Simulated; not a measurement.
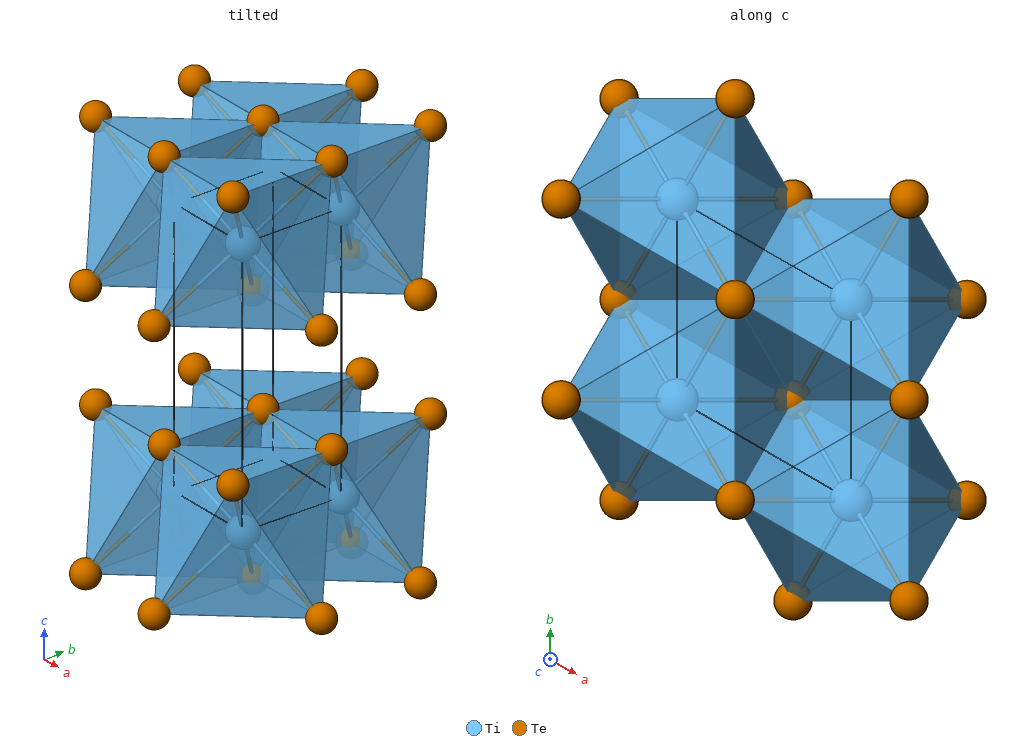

The figure gives a polyhedral picture of the atoms, viewed slightly off an axis and along the c axis. One conventional unit cell is framed, with atoms on its boundary repeated. A few atoms beyond the faces are included. Cell: a = 3.82 Å, b = 3.82 Å, c = 6.77 Å, α = 90.00°, β = 90.00°, γ = 120.00°.

Origin of the cell: a structure type known for this compound. Earlier steps of the study, as a rule a relaxation of our own, may have changed the cell and positions, so they can lie some per cent off the listed ones. It was run through an electronic-structure code as a DFT input.

> In words:

The stoichiometry is TiTe2. The structure has P-3m1 (No. 164) symmetry and a primitive hexagonal lattice. It belongs to the family called cadmium iodide (CdI₂, 1T) type. With Z = 1, the cell contains 1 Ti, 2 Te. The polyhedra are TiTe6 octahedra; they share edges. The Ti atoms are each bonded to six Te in an octahedral arrangement at about 2.8 Å. The Te atoms are each bonded to three Ti in a trigonal pyramidal arrangement at about 2.8 Å.

Method: DFT r2SCAN, scalar-relativistic, plane waves, PAW; plane waves up to 500 eV, a 10×10×6 grid in reciprocal space, Gaussian smearing of 0.05 eV, no spin polarisation.

> Is it conducting or gapped at this level?

No gap: in this calculation bands cross the Fermi level.

> What are the atomic charges by Bader's partition?

Ti +1.49 e; Te -0.75 e.

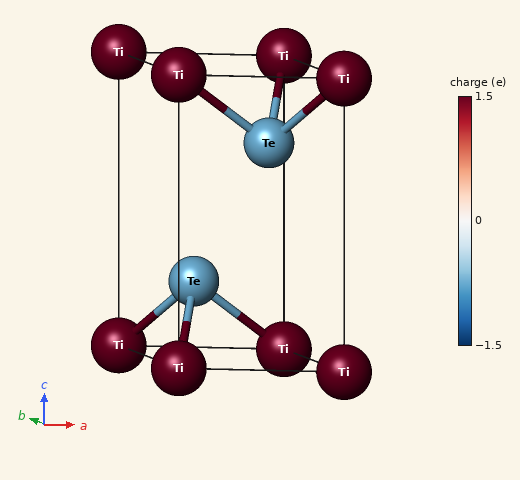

The atoms coloured by those charges. The run's cell of 3 atoms is drawn.

> Is the structure in equilibrium?

Yes. All forces vanish to within 0.01 eV/Å. The pressure is 0.1 GPa, close to zero.

The r2SCAN single point behind this (3 atoms in its input) took 28 s of wall time on 4 threads of Arm Neoverse V2, with a peak memory of 0.83 GiB. Launch command: `dft run input.yaml --threads 4 --pin off --max-ram 7168MiB --backend cpu --events-out ev --progress --plain --runs-dir out`. The host was shared, so the time is rough. The program was a development build.
